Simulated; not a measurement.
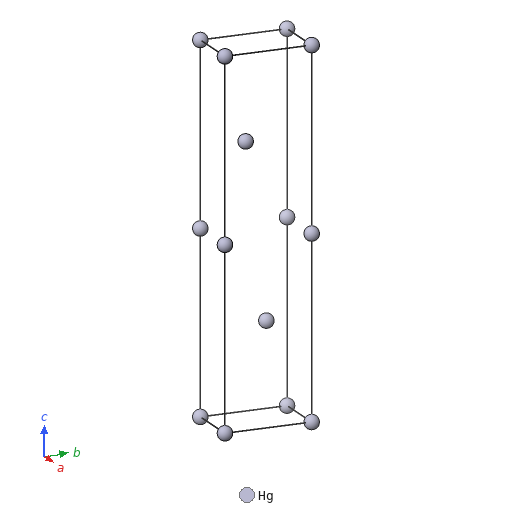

System: Hg, space group P6_3/mmc (No. 194). The picture shows the conventional cell.

Starting cell:
```yaml
crystal:
  lattice:
    - [5.27606, 0.00000, 0.00000]
    - [-2.63803, 4.56920, 0.00000]
    - [0.00000, 0.00000, 17.17234]
  atoms:
    - { symbol: Hg, position: [0.00000, 0.00000, 0.00000] }
    - { symbol: Hg, position: [0.00000, 0.00000, 0.50000] }
    - { symbol: Hg, position: [0.33333, 0.66667, 0.25000] }
    - { symbol: Hg, position: [0.66667, 0.33333, 0.75000] }
```

One of the inputs:
```
crystal:
  lattice:
    - [5.2047493329, 0.0, 0.0]
    - [-2.6023746664, 4.5074451426, 0.0]
    - [0.0, 0.0, 16.9402547097]
  atoms:
    - { symbol: Hg, position: [0.0, 1.0, 1.0] }
    - { symbol: Hg, position: [0.0, 1.0, 0.5] }
    - { symbol: Hg, position: [0.3333333333, 0.6666666667, 0.25] }
    - { symbol: Hg, position: [0.6666666667, 0.3333333333, 0.75] }
hamiltonian:
  xc: rpbe
  pseudopotentials:
    kind: paw
    paw:
      Hg: "pseudopotentials/Hg.paw"
basis:
  ecutwfc: 420
  fft_grid_basis: typed
kpoints:
  mp_grid: { grid: [8, 8, 2], shift: [0, 0, 0] }
magnetization:
  spin_polarized: false
scf:
  occupations: { method: fermi_dirac, width: 0.1 }
  lower_state_search: "off"
output:
  stress: true
```

Launched with:
```bash
dft run input.yaml --threads 2 --pin off --max-ram 5120MiB --backend cpu --events-out ev --progress --plain --runs-dir out
```

How it was computed, with an electronic-structure code: plane-wave DFT, scalar-relativistic PAW made under PBE with cores redone for the functional, no dispersion; the given relaxed cell is scaled uniformly, energy at zero smearing counts from the unscaled cell, pressure at the given Fermi-Dirac smearing is positive in compression. Level: RPBE, no spin polarisation.

wave cutoff 420 eV; smearing width 0.1 eV; k mesh 8×8×2.

V(given) is 103.49 Å³/atom.

Describe the result: the energy change per atom against V/V(given). The V/V(given) takes the values 0.88, 0.92, 0.96, 1.00, 1.04, 1.08, 1.12.

A third-order Birch–Murnaghan fit gives V0 = 106.63 Å³/atom, B0 = 0.306 GPa and B′ = 4.0. The energy change per atom is 2.72 meV at V/V(given) 0.88 and 0.58 meV at 1.12; the lowest computed point is at V/V(given) 1.04 (−0.08 meV).

```csv
V/V(given),energy change per atom (meV)
0.88,2.72
0.92,1.32
0.96,0.44
1.00,0.00
1.04,-0.08
1.08,0.13
1.12,0.58
```

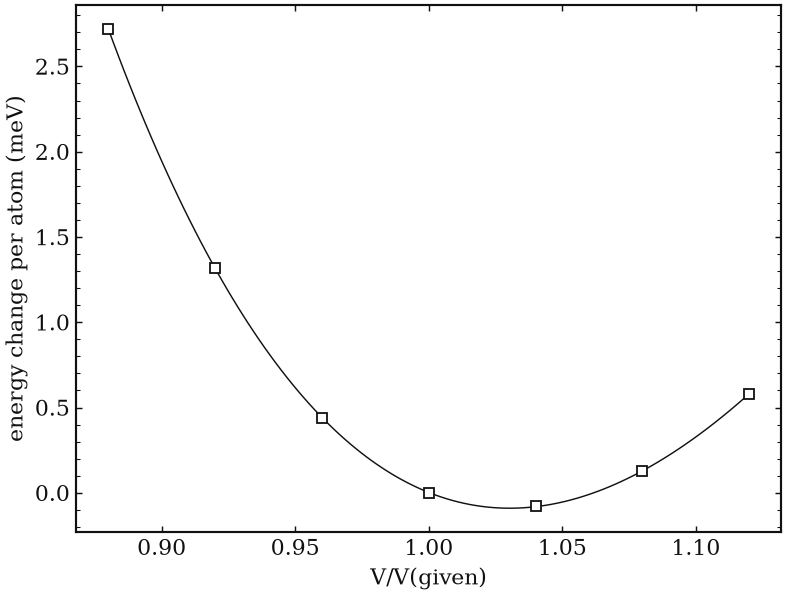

Note: no dispersion: the cell expands far past the measured one.

Timing: 7 timed runs behind this (RPBE equation of state; inputs of 4 atoms) took 4.7 to 7 s of wall time each (median 5.3 s), on 2 threads of Intel Xeon Platinum 8488C (Sapphire Rapids). The hosts were shared with other jobs. The program was a development build.
